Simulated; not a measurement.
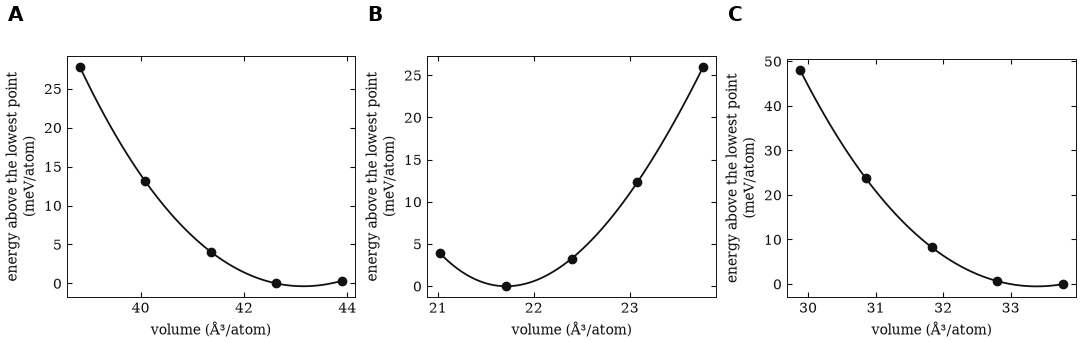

Each panel shows the energy above the lowest point against volume for one of these solids: Ca, Fm-3m (No. 225); Cd, Fm-3m (No. 225); Y, Fm-3m (No. 225).

Computed with a development build: equation of state of a cubic crystal from periodic Kohn-Sham density functional theory without spin, third-order Birch-Murnaghan fit to the free energies; pressure of the converged LAPW basis. Level: r2SCAN.

Question: Which panel belongs to which solid?

Answer: A is Ca (energy above the lowest point from 0.0 meV/atom to 27.8 meV/atom, V0 43.15 Å³/atom, B0 17.9 GPa); B is Cd (energy above the lowest point from 0.0 meV/atom to 26.0 meV/atom, V0 21.71 Å³/atom, B0 52.9 GPa); C is Y (energy above the lowest point from 0.0 meV/atom to 48.1 meV/atom, V0 33.38 Å³/atom, B0 36.4 GPa).

For Cd, limits of the calculation: cubic model structure, not the ambient form.

For Y, limits of the calculation: cubic model structure, not the ambient form.
